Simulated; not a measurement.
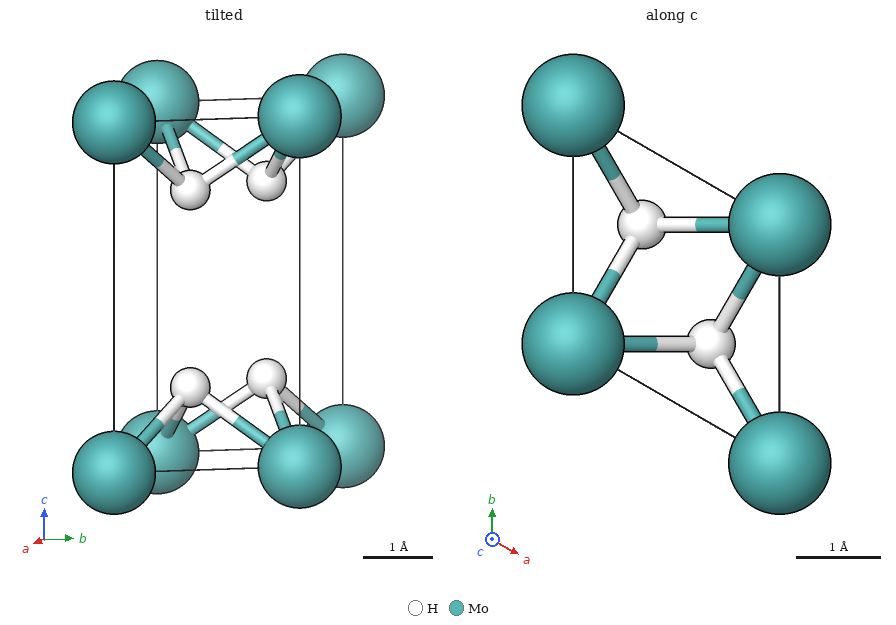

The image is a ball-and-stick drawing of a crystal, viewed slightly off an axis and along the c axis. One conventional unit cell is framed, with atoms on its boundary repeated. Cell: a = 2.86 Å, b = 2.86 Å, c = 5.18 Å, α = 90.00°, β = 90.00°, γ = 120.00°.

Origin of the cell: a structure type filled with these elements by a generator (whether the compound takes this form wasn't checked). Earlier steps of the study may have refined or changed the cell and positions. The program was used for an electronic-structure calculation on it.

### What can be read from this drawing?

The structure is one of MoH₄. The lattice is primitive hexagonal and the space group P6/mmm (No. 191). Cell content: 1 Mo, 4 H, that is 1 formula unit. About every H there are three Mo in a trigonal pyramidal arrangement at about 2.0 Å. Mo is coordinated by twelve H at about 2.0 Å. Some metal-metal contacts may not be counted. The contacts within bonding distance build MoH4 layers parallel to (001).

The numbers come from DFT PBE, scalar-relativistic, plane waves, PAW, using wavefunction cutoff 420 eV, an 18×18×8 sampling of the Brillouin zone, Gaussian smearing of 0.1 eV, no spin polarisation.

### How large a gap does the method give, if there is one?

No gap: in this calculation bands cross the Fermi level.

### How charged are the atoms, by the Bader scheme?

Mo +0.95 e; H -0.24 e.

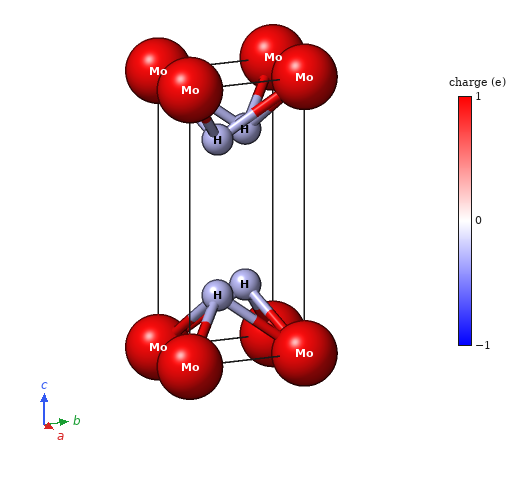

The atoms coloured by those charges. The run's cell of 5 atoms is drawn.

### Is this the optimised geometry for these settings?

Yes. All forces vanish to within 0.01 eV/Å. The pressure is 0.0 GPa, close to zero.

The PBE single point behind this (5 atoms in its input) needed 27 s of wall time on one thread of Intel Xeon Platinum 8488C (Sapphire Rapids), with a peak memory of 0.48 GiB. Command: `dft run input.yaml --threads 1 --pin off --max-ram 2048MiB --backend cpu --events-out ev --progress --plain --runs-dir out`. The host was shared, so the time is rough. The program was a development build.
